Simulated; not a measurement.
**What a change does: single-point calculation on AlP**

System: AlP (2 atoms in the cell).
Method of run A: DFT r2SCAN+D3(BJ), scalar-relativistic, plane waves, PAW, no spin polarisation.

Text and figures count atoms from 1; the logs count them from 0 in places.

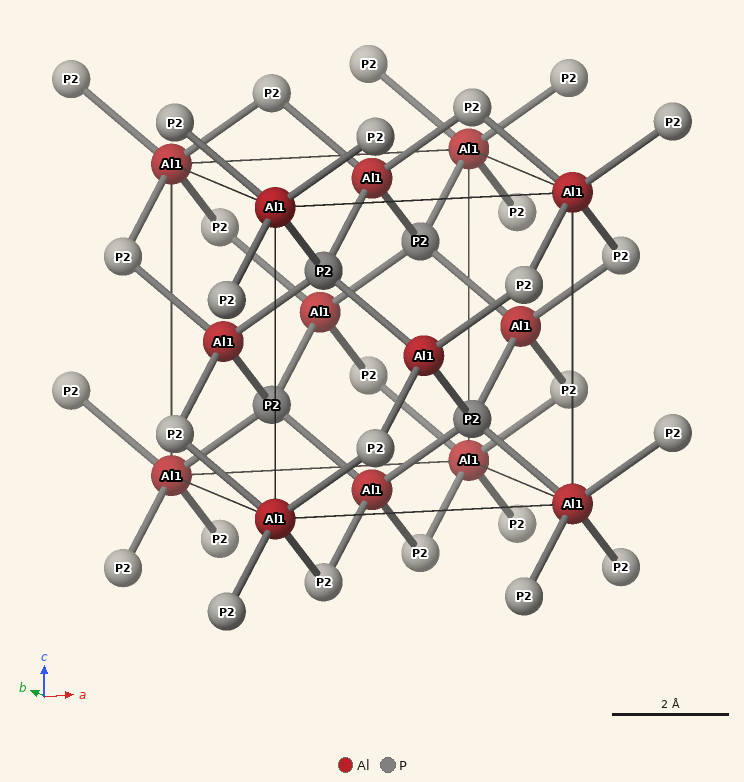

The input geometry (ball-and-stick view of the cell 4 times as large as that of the calculation, set on its symmetry axes, seen slightly off an axis; neighbours outside the cell are drawn fainter; atoms are numbered from 1 in the order of the input).

### The input, run A
```yaml
crystal:
  lattice:
    - [0.0, 2.7285, 2.7285]
    - [2.7285, 0.0, 2.7285]
    - [2.7285, 2.7285, 0.0]
  atoms:
    - { symbol: Al, position: [0.0, 0.0, 0.0] }
    - { symbol: P, position: [0.25, 0.25, 0.25] }
basis:
  ecutwfc: 500
kpoints:
  mp_grid: { grid: [8, 8, 8] }
hamiltonian:
  xc: r2scan
  dispersion: d3bj
scf:
  occupations: { method: gaussian, width: 0.02 }
output:
  forces: true
  stress: true
  eigenvalues: true
```

Command:
```bash
dft run input.yaml --threads 1 --pin off --max-ram 2560MiB --backend cpu --events-out ev --progress --plain --runs-dir out
```

Hardware: 1 thread of Arm Neoverse N1, 54 GiB of memory available, shared host.

### Output, shortened to warnings, some set-up lines, iterations and results (run A)
```
Warning: the engine holds no damping parameters fitted to this dispersion correction and functional, so the run takes those fitted to r2scan beside the three-body term, which d3bj leaves out (hamiltonian.dispersion, under Limitations)
Basis set: ecut = 500 eV, 965 PW (Γ), exchange–correlation on 120×120×120 points (64 copies of the dense FFT grid, shifted against one another)
Symmetry: 24 space group operations
k-points: 29 of 512 (time reversal used)
Initial density: superposition of atomic densities (neutral atoms: chi_scale 0, normalization atom), corrected by the library's trained network
[...]
SCF iter   1: F=—  HF=-1301.325006 eV  |F-HF|=—  |Δ(HF+E_count)|=         —  Δρ=2.86e-3  dr2=2.93e-3  dr2_τ=1.34e-2  ethr=1.77e-3  ⟨swp⟩=6.4  Hψ=2264  notcnv=0
SCF iter   2: F=—  HF=-1301.356184 eV  |F-HF|=—  |Δ(HF+E_count)|=   3.12e-2  Δρ=1.94e-3  dr2=1.29e-3  dr2_τ=1.84e-5  ethr=3.66e-5  ⟨swp⟩=3.2  Hψ=822  notcnv=0
SCF iter   3: F=—  HF=-1301.356312 eV  |F-HF|=—  |Δ(HF+E_count)|=   1.28e-4  Δρ=8.30e-4  dr2=5.10e-4  dr2_τ=7.22e-6  ethr=1.61e-5  ⟨swp⟩=2.2  Hψ=464  notcnv=0
SCF iter   4: F=—  HF=-1301.356206 eV  |F-HF|=—  |Δ(HF+E_count)|=   1.06e-4  Δρ=1.75e-4  dr2=1.96e-5  dr2_τ=2.23e-7  ethr=6.38e-6  ⟨swp⟩=2.5  Hψ=353  notcnv=0
SCF iter   5: F=—  HF=-1301.356210 eV  |F-HF|=—  |Δ(HF+E_count)|=   3.94e-6  Δρ=3.92e-5  dr2=5.28e-7  dr2_τ=1.24e-8  ethr=2.45e-7  ⟨swp⟩=2.0  Hψ=345  notcnv=0
SCF iter   6: F=-1301.356210 eV  HF=-1301.356210 eV  |F-HF|=1.91e-9  |Δ(HF+E_count)|=   1.87e-7  Δρ=2.81e-6  dr2=2.54e-9  dr2_τ=8.43e-11  ethr=1.25e-9  ⟨swp⟩=7.1  Hψ=1446  …
SCF 1 converged in 6 iterations: F = -1301.356210 eV  dr2 = 2.54e-9
SCF converged after 6 iterations
Free energy (F): -1301.356210 eV
Harris-Foulkes:  -1301.356210 eV  (|F-HF|=1.91e-9)
Internal energy: -1301.356210 eV  (E = F + TS)
E sigma→0 (E₀):  -1301.356210 eV
Fermi energy:    5.853771 eV
--- Per-component energies (eV) ---
  E_band       = 2.383990
  E_kinetic    = 94.318082
  E_local      = -81.472176  (includes V_loc(G=0)·N_el)
  E_nonlocal   = 43.425867
  E_hartree    = 25.153281
  E_xc         = -95.811144
  E_vxc        = -96.877332  (∫ρ·V_xc dr)
  E_paw        = -1049.114902  (= ΣΔE_a)
  E_vpaw       = -11.397174  (= ΣTr[D̂ρ^β])
  E_aug_tail   = -0.000000  (compensation charges beyond the density's cutoff)
  E_vtau       = 4.080442  (kinetic-family band-sum trace: ∫τ·v_τ [+ j·A + Jᵃ·Aᵃ] dr)
  E_ewald      = -237.412591
  E_disp       = -0.291676  (pairwise vdW)
  E_core_change = -0.150950  (= ΣΔE_core)
  E_smearing   = -0.000000  (= −TS)
  E_closure    = -0.000000  (closes the sum)
  Σ components = -1301.356210   (vs F -1301.356210, Δ=0.00e0)
--- Forces (eV/Å), atoms counted from 1 ---
  atom   1  Al     0.00000000    -0.00000000     0.00000000
  atom   2  P     -0.00000000     0.00000000     0.00000000
  max |Σ_I F_I| component: 5.55e-17 eV/Å
--- Stress (GPa, compression-positive) ---
       -0.045083       0.000000      -0.000000
       -0.000000      -0.045083       0.000000
       -0.000000       0.000000      -0.045083
  P = ⅓ Tr σ = -0.0451 GPa (-0.451 kbar)
```

The input of run B differs as follows (lines with − go, lines with + come):
```diff
-    - [0.0, 2.7285, 2.7285]
-    - [2.7285, 0.0, 2.7285]
-    - [2.7285, 2.7285, 0.0]
+    - [0.0, 2.6823, 2.6823]
+    - [2.6823, 0.0, 2.6823]
+    - [2.6823, 2.6823, 0.0]
-  mp_grid: { grid: [8, 8, 8] }
+  mp_grid: { grid: [10, 10, 10] }
```

How does run B compare with run A?

With the same functional and potentials, run B lies 15.3 meV per atom higher (other lines of the input change too). The gap on the mesh goes from 1.91 to 1.81 eV. The pressure goes from −0.05 to 5.22 GPa. The volume per atom goes from 20.31 to 19.30 Å³. The number of SCF iterations is the same. The irreducible k-points go from 29 to 47. The plane waves at Γ go from 965 to 941.

### Output, shortened to warnings, some set-up lines, iterations and results (run B)
```
Warning: the engine holds no damping parameters fitted to this dispersion correction and functional, so the run takes those fitted to r2scan beside the three-body term, which d3bj leaves out (hamiltonian.dispersion, under Limitations)
Basis set: ecut = 500 eV, 941 PW (Γ), exchange–correlation on 120×120×120 points (64 copies of the dense FFT grid, shifted against one another)
Symmetry: 24 space group operations
k-points: 47 of 1000 (time reversal used)
Initial density: superposition of atomic densities (neutral atoms: chi_scale 0, normalization atom), corrected by the library's trained network
[...]
SCF iter   1: F=—  HF=-1301.290079 eV  |F-HF|=—  |Δ(HF+E_count)|=         —  Δρ=2.90e-3  dr2=2.60e-3  dr2_τ=1.61e-2  ethr=1.77e-3  ⟨swp⟩=6.2  Hψ=3632  notcnv=0
SCF iter   2: F=—  HF=-1301.325469 eV  |F-HF|=—  |Δ(HF+E_count)|=   3.54e-2  Δρ=2.04e-3  dr2=1.27e-3  dr2_τ=1.96e-5  ethr=3.25e-5  ⟨swp⟩=3.4  Hψ=1374  notcnv=0
SCF iter   3: F=—  HF=-1301.325605 eV  |F-HF|=—  |Δ(HF+E_count)|=   1.36e-4  Δρ=9.41e-4  dr2=5.72e-4  dr2_τ=7.13e-6  ethr=1.58e-5  ⟨swp⟩=2.1  Hψ=754  notcnv=0
SCF iter   4: F=—  HF=-1301.325533 eV  |F-HF|=—  |Δ(HF+E_count)|=   7.24e-5  Δρ=2.14e-4  dr2=2.62e-5  dr2_τ=2.58e-7  ethr=7.15e-6  ⟨swp⟩=2.6  Hψ=671  notcnv=0
SCF iter   5: F=—  HF=-1301.325538 eV  |F-HF|=—  |Δ(HF+E_count)|=   5.39e-6  Δρ=3.66e-5  dr2=4.07e-7  dr2_τ=9.23e-9  ethr=3.28e-7  ⟨swp⟩=2.0  Hψ=559  notcnv=0
SCF iter   6: F=-1301.325538 eV  HF=-1301.325538 eV  |F-HF|=1.58e-9  |Δ(HF+E_count)|=   1.39e-7  Δρ=2.09e-6  dr2=8.06e-10  dr2_τ=6.20e-11  ethr=1.25e-9  ⟨swp⟩=7.0  Hψ=2275  …
SCF 1 converged in 6 iterations: F = -1301.325538 eV  dr2 = 8.06e-10
SCF converged after 6 iterations
Free energy (F): -1301.325538 eV
Harris-Foulkes:  -1301.325538 eV  (|F-HF|=1.58e-9)
Internal energy: -1301.325538 eV  (E = F + TS)
E sigma→0 (E₀):  -1301.325538 eV
Fermi energy:    6.310385 eV
--- Per-component energies (eV) ---
  E_band       = 5.401020
  E_kinetic    = 96.076478
  E_local      = -77.776149  (includes V_loc(G=0)·N_el)
  E_nonlocal   = 43.966118
  E_hartree    = 24.232141
  E_xc         = -96.541617
  E_vxc        = -97.855236  (∫ρ·V_xc dr)
  E_paw        = -1049.322800  (= ΣΔE_a)
  E_vpaw       = -11.575796  (= ΣTr[D̂ρ^β])
  E_aug_tail   = -0.000000  (compensation charges beyond the density's cutoff)
  E_vtau       = 4.101462  (kinetic-family band-sum trace: ∫τ·v_τ [+ j·A + Jᵃ·Aᵃ] dr)
  E_ewald      = -241.501791
  E_disp       = -0.306967  (pairwise vdW)
  E_core_change = -0.150950  (= ΣΔE_core)
  E_smearing   = -0.000000  (= −TS)
  E_closure    = 0.000000  (closes the sum)
  Σ components = -1301.325538   (vs F -1301.325538, Δ=0.00e0)
--- Forces (eV/Å), atoms counted from 1 ---
  atom   1  Al     0.00000000    -0.00000000     0.00000000
  atom   2  P     -0.00000000     0.00000000    -0.00000000
  max |Σ_I F_I| component: 1.02e-16 eV/Å
--- Stress (GPa, compression-positive) ---
        5.216102       0.000000       0.000000
        0.000000       5.216102       0.000000
       -0.000000       0.000000       5.216102
  P = ⅓ Tr σ = 5.2161 GPa (52.161 kbar)
```

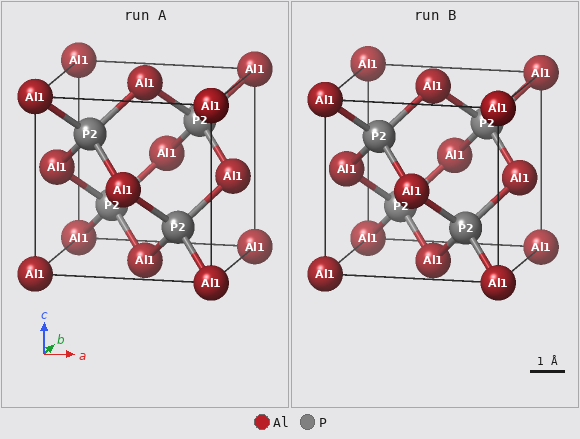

The two input geometries at one scale (ball-and-stick view of the cell 4 times as large as that of the calculation, set on its symmetry axes, seen slightly off an axis). No atom moves by more than 0.005 Å relative to the cell. The volume changes by −5.0 %, with a = b = c 5.457 → 5.365 Å (−1.7 %). Among the contacts that change: Al1–P2 2.363 → 2.323 Å.

### The two runs side by side

| quantity | run A | run B |
| --- | --- | --- |
| outcome | converged | converged |
| free energy per atom (eV) | −650.6781 | −650.6628 |
| gap on the mesh (eV) | 1.91 | 1.81 |
| pressure (GPa) | −0.05 | 5.22 |
| volume per atom (Å³) | 20.31 | 19.30 |
| largest force (eV/Å) | 0.000 | 0.000 |
| SCF iterations | 6 | 6 |
| irreducible k-points | 29 | 47 |
| plane waves at Γ | 965 | 941 |
| wall time (shared host) | 5.7 s | 7.6 s |

For both runs: Warnings: the dispersion correction has no parameters fitted for this combination and takes those fitted for r2SCAN with other terms. For run B: The cell is under a pressure of 5.2 GPa at this level, so it is not at its volume of zero pressure.
